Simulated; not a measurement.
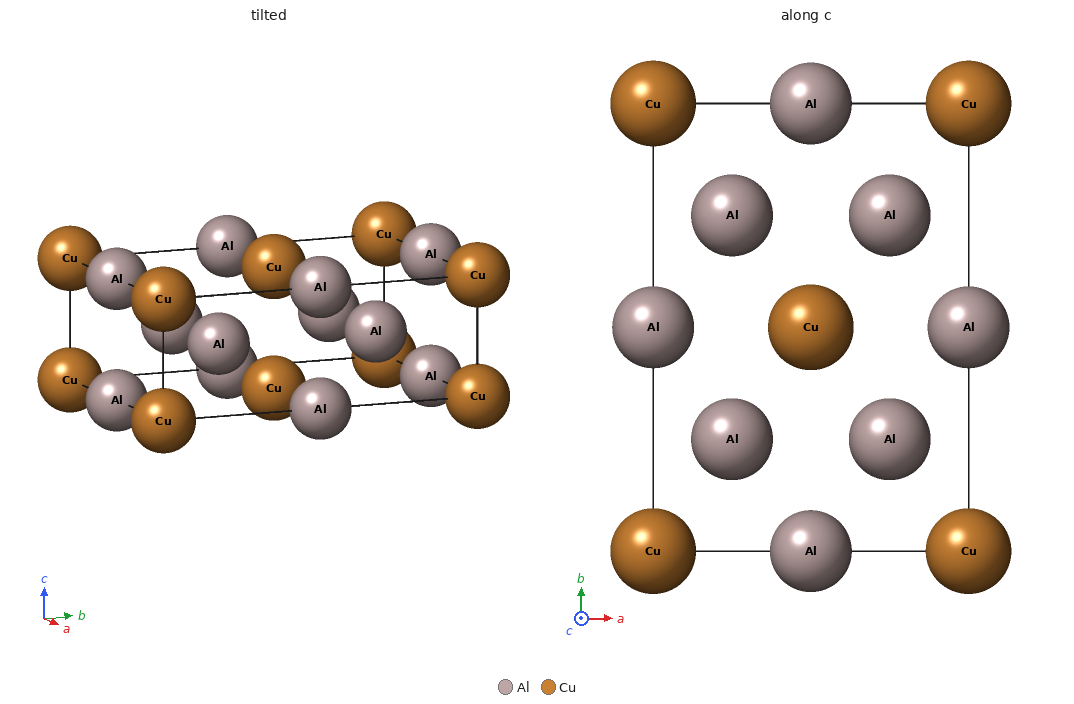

Spheres-only drawing of the structure, looking slightly off an axis and along the c axis. The frame is the conventional unit cell; atoms at its boundary are shown with their periodic copies.

Al₃Cu, space group Cmmm (No. 65), a = 5.490 Å, b = 7.793 Å, c = 2.827 Å, α = 90.00°, β = 90.00°, γ = 90.00°. The cell started as a structure type filled with these elements by a generator (whether the compound takes this form wasn't checked). Earlier steps of the study may have refined or changed the cell and positions. It was the input of a calculation with the program.

This one geometry was computed with an electronic-structure code (DFT, plane waves, PAW) at three levels of theory: PBEsol, r2SCAN and PBE.

Which level gives the highest pressure at this volume, and what does that say about its equilibrium volume?

Answer. Highest: PBE (0.0 GPa), which points to the largest equilibrium volume. Lowest, with the smallest volume: PBEsol (-2.7 GPa) and r2SCAN (-3.1 GPa). Levels within 0.5 GPa of each other can't be told apart.

How does the band gap change with the level of theory?

Answer. All levels give a metal.

Collect the results in a table.

Answer.
| level | cutoff (eV) | k-mesh of the run's cell | gap (eV) | pressure (GPa) |
| --- | --- | --- | --- | --- |
| PBEsol | 420 | 10×10×16 | metal | -2.7 |
| r2SCAN | 500 | 10×10×16 | metal | -3.1 |
| PBE | 420 | 10×10×16 | metal | 0.0 |

Gaps are taken on the k-mesh or band path of each run.

Wall times with 4 atoms in the input: PBE single point, 71 s; PBEsol single point, 71 s; r2SCAN single point, 2.4 min. They ran on one thread of Arm Neoverse V2. Launch command: `dft run input.yaml --threads 1 --pin off --max-ram 3072MiB --backend cpu --events-out ev --progress --plain --runs-dir out`. Each time covers all that its run computed. The hosts were shared, and the program was a development build.
